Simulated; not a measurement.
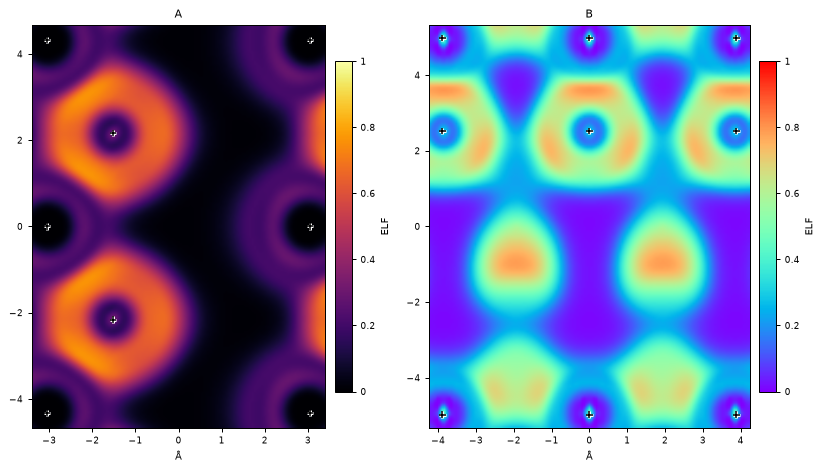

The ELF of 2 systems, each on a plane through atoms (crosses mark nuclei in the plane).

Level of theory: DFT, r2SCAN with spin-orbit coupling, plane waves, PAW.

System 1: InAs, the (110) plane of the conventional cell. Space group F-43m; started from the zincblende prototype, which need not be the ambient phase.

```xyz
8
Lattice="6.1092 0.0000 0.0000 0.0000 0.0000 -6.1092 0.0000 6.1092 0.0000" Properties=species:S:1:pos:R:3 pbc="T T T"
In    3.0546    0.0000   -3.0546
In    0.0000    3.0546   -3.0546
In    0.0000    0.0000    0.0000
In    3.0546    3.0546    0.0000
As    1.5273    1.5273   -4.5819
As    4.5819    4.5819   -4.5819
As    4.5819    1.5273   -1.5273
As    1.5273    4.5819   -1.5273
```

System 2: GaAs, the (010) plane of the conventional cell. Space group R3m; started from the zincblende prototype, which need not be the ambient phase; changed on purpose from its base cell (epitaxial 111 strain -3.0%); computed pressure about 4 GPa in this cell.

```xyz
6
Lattice="0.0000 -2.7481 2.7481 -2.7481 2.7481 0.0000 -5.7437 -5.7437 -5.7437" Properties=species:S:1:pos:R:3 pbc="T T T"
Ga   -5.7319   -5.7319   -5.7319
Ga   -5.6494   -2.9013   -2.9013
Ga   -2.8188   -2.8188   -0.0707
As   -4.3196   -4.3196   -4.3196
As   -4.2371   -1.4890   -1.4890
As   -1.4065   -1.4065    1.3416
```

**Which map belongs to which system?**

Panel A is system 1, InAs: the plane holds In and As. In–As (2.65 Å): the ELF peaks at about 0.75 between the atoms; localised, covalent bonding. Panel B is system 2, GaAs: the plane holds Ga and As.

Cost: of two timed runs behind this (inputs of 2 atoms), the shorter needed 3.6 s of wall time and the longer 24 s, on one NVIDIA H100 GPU, with 2 threads of AMD EPYC 7R13 (Zen 3). The hosts were shared, so the times are rough. The program was a development build.
